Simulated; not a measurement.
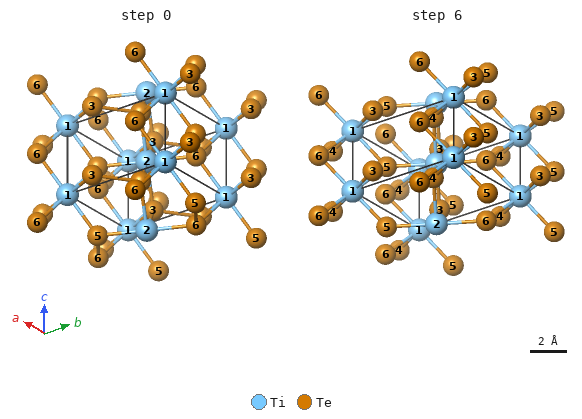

The structure of a crystal of TiTe2 (built on the marcasite_58 type) (coarse preliminary run) before (left) and after (right) a relaxation, at one scale.

The picture is a ball-and-stick view of the cell of the calculation, seen from a free direction.

Case: marcasite type (Pnnm, No. 58).

Computed with DFT PBE, scalar-relativistic, plane waves, PAW. Set-up: plane-wave cutoff 420 eV; k-point mesh 4 × 4 × 4; occupations gaussian; smearing width 0.1 eV; no spin polarisation; cell and atoms relaxed; force threshold 0.04 eV/Å; at most 70 steps.

### What changed between the two?

The largest moves relative to the cell, 0.26 Å, are those of Te3, Te4, Te5 and Te6. Te5 goes along [2 3 0]. Ti stays in place. Cell: a 5.594 → 6.129 Å (+9.6 %), b 6.827 → 7.037 Å (+3.1 %), c 4.262 → 3.725 Å (−12.6 %). Volume −1.3 %. Some distances before and after: Te3–Te4 2.787 → 3.476 Å, Ti1–Te5 2.835 → 2.741 Å, Ti1–Te3 2.818 → 2.798 Å. Bond angles that change, for instance: Te5–Ti1–Te6 82.5° → 94.4°, Te5–Ti1–Te5 97.5° → 85.6°, Ti2–Te3–Ti2 97.5° → 85.6°. The space group stays Pnnm (No. 58). Over 5 accepted moves (6 points after the start) the energy falls by 185 meV per atom. Largest force component: 1.3 eV/Å at the start, 0.027 eV/Å at the end. The pressure goes from 1.62 to 0.19 GPa. The SCF was repeated once at an unchanged geometry on a basis and grid sized afresh for the cell, which shifted the energy by 0.3 meV per atom at most. The run took 2.6 min on 1 thread of AMD EPYC 7R43 64-Core Processor (Zen 3) (shared host), peak memory 0.56 GiB.
